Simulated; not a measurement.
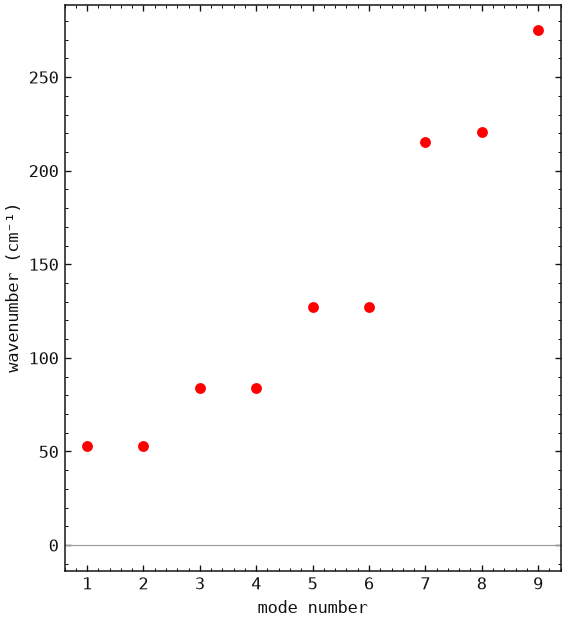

Zone-centre optical phonon frequencies (the three acoustic modes are left out) for FeCo₃, space group P-6m2 (No. 187) (cell built by us, not taken from a database).

No frequency is imaginary, so the structure is stable to these displacements (zone-boundary modes weren't tested here). The highest mode lies at 275.0 cm⁻¹. The optical modes lie at 53.0 (×2), 84.0 (×2), 127.0 (×2), 215.1, 220.7, 275.0 cm⁻¹.

How it was computed, with an electronic-structure code: harmonic phonon frequencies at the zone centre with atoms at rest in the given cell, without the long-range term of polar modes, the three translations left out, imaginary frequencies are negative; plane waves with PAW datasets, Γ-centred k mesh. Level: PBE, collinear spin. The state reached is ferromagnetic.

```
       setting            value
   wave cutoff           420 eV
        k mesh          24×24×6
   occupations         Gaussian
smearing width           0.2 eV
      pressure            0 GPa
 phonon method  linear response
```

The given structure:
```yaml
crystal:
  lattice:
    - [2.49642, 0.00000, 0.00000]
    - [-1.24821, 2.16196, 0.00000]
    - [0.00000, 0.00000, 8.22454]
  atoms:
    - { symbol: Fe, position: [0.66667, 0.33333, 0.00000] }
    - { symbol: Co, position: [0.33333, 0.66667, 0.74443] }
    - { symbol: Co, position: [0.33333, 0.66667, 0.25557] }
    - { symbol: Co, position: [0.66667, 0.33333, 0.50000] }
```

Note: metal sensitive to the k mesh.

Run time: the PBE phonon run behind this took 16 min of wall time on 4 threads of Intel Xeon 6975P-C (Granite Rapids), with a peak memory of 5.8 GiB. Command: `dft run input.yaml --threads 4 --pin off --max-ram 8192MiB --backend cpu --events-out ev --progress --plain --runs-dir out`. The host was shared, and the program was a development build.
